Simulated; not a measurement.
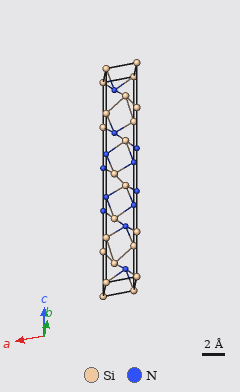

This is the input geometry for a relaxation of crystalline Si3N2 (built on the tetradymite_166 type) (coarse preliminary run). Style: ball-and-stick. Shown: the conventional cell (3 times the calculation's cell), from a free direction. Lengths and directions refer to the drawn axes.

Case: anti-tetradymite type (R-3m, No. 166).

These are results of DFT PBE, scalar-relativistic, plane waves, PAW, not measurements.

Input file:
```yaml
crystal:
  lattice:
    - [1.5483729719, 0.8939535521, 7.1774941455]
    - [-1.5483729719, 0.8939535521, 7.1774941455]
    - [0.0, -1.7879071042, 7.1774941455]
  atoms:
    - { symbol: Si, position: [0.0, 0.0, 0.0] }
    - { symbol: Si, position: [0.2095, 0.2095, 0.2095] }
    - { symbol: Si, position: [0.7905, 0.7905, 0.7905] }
    - { symbol: "N", position: [0.4, 0.4, 0.4] }
    - { symbol: "N", position: [0.6, 0.6, 0.6] }
basis:
  ecutwfc: 420
kpoints:
  mp_grid: { grid: [6, 6, 6] }
hamiltonian:
  xc: pbe
scf:
  occupations: { method: gaussian, width: 0.1 }
  lower_state_search: "off"
output:
  forces: true
  stress: true
  eigenvalues: true
relax:
  adjacent_minimum: "off"
  f_tol: 0.04
  max_steps: 70
  cell: { stress_tol: 0.4 }
```

Run as
```bash
dft run input.yaml --threads 1 --pin off --max-ram 2560MiB --backend cpu --events-out ev --progress --plain --runs-dir out
```

> What does the optimiser find from here?

The largest moves relative to the cell, 0.77 Å, are those of N4 and N5. N4 goes along +c. Largest moves by element: N 0.77 Å, Si 0.01 Å. The volume changes by +0.7 %, with a = b 3.097 → 2.827 Å (−8.7 %), c 21.532 → 26.013 Å (+20.8 %). Near-neighbour distances that change, for instance: Si1–N4 2.293 → 2.990 Å, Si2–N5 2.171 → 1.785 Å, Si2–Si3 2.569 → 2.751 Å. Among the angles between lasting bonds that change: Si2–Si3–N4 168.7° → 150.3°, Si3–N4–Si3 91.0° → 104.7°, N4–Si3–N4 91.0° → 104.7°. The space group stays R-3m (No. 166). Over 11 accepted moves (14 points after the start) the energy falls by 3.177 eV per cell of the calculation. Largest force component: 1.3 eV/Å at the start, 0.031 eV/Å at the end. Pressure: −14.02 GPa at the start and 0.11 GPa at the end. The line search rejected the trial step at point 7 of the run, counted from 0. At 2 points the geometry stayed and the basis and grid were re-selected for the new cell (energy shift of 63.4 meV per cell of the calculation at most each time).

Final geometry:

```xyz
5
Lattice="1.4137 0.8162 8.6709 -1.4137 0.8162 8.6709 0.0000 -1.6324 8.6709" Properties=species:S:1:pos:R:3 pbc="T T T"
Si    0.0000    1.6324   17.3417
Si    0.0000    0.0000    5.4425
Si    0.0000    0.0000   20.5702
N     0.0000    0.0000   11.1763
N     0.0000    0.0000   14.8364
```

After the run, drawn alike:

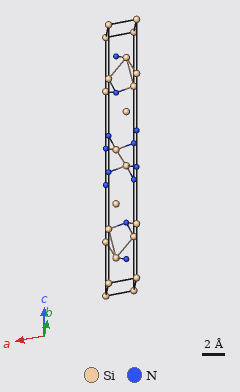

The PBE cell relaxation behind this (5 atoms in its input) took 32 s on one thread of Intel Xeon Platinum 8375C (Ice Lake), with a peak memory of 0.4 GiB. The host was shared with other jobs. The program was a development build.
